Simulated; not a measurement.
```
CELL_PARAMETERS angstrom
5.31411 0.00000 0.00000
0.00000 5.31411 0.00000
0.00000 0.00000 5.31411
ATOMIC_POSITIONS crystal
Dy 0.00000 0.00000 0.00000
Br 0.50000 0.00000 0.00000
Br 0.00000 0.50000 0.00000
Br 0.00000 0.00000 0.50000
```

Space group Pm-3m; built by placing these elements on a known structure type; computed pressure about 6 GPa in this cell; the SCF solution may not be the lowest one; no Hubbard U on the f states.

Level of theory: DFT, PAW plane waves, PBE, spin-orbit.

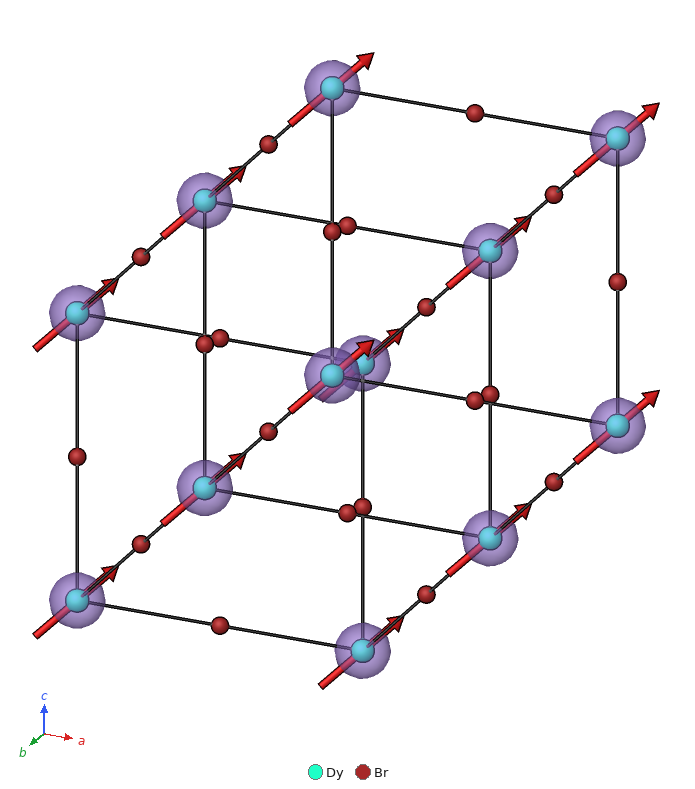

DyBr3. Isosurface of the size of the magnetisation density at 3 e/Å³ (purple), with the spin moments of the magnetic sites as arrows; seen at an oblique angle.

Core electrons are frozen (PAW), and the valence fields are smoothed inside the atomic spheres.

Describe the magnetic structure.

Answer. Spin moments: Dy 4.6 μB. There is one magnetic site in the cell, along [1 −1 1] of the cell.

The run behind this (4 atoms in its input) took 4.1 min of wall time on 2 threads of Intel Xeon Platinum 8259CL (Skylake/Cascade Lake), with a peak memory of 1.3 GiB. The host was shared, and the program was a development build.
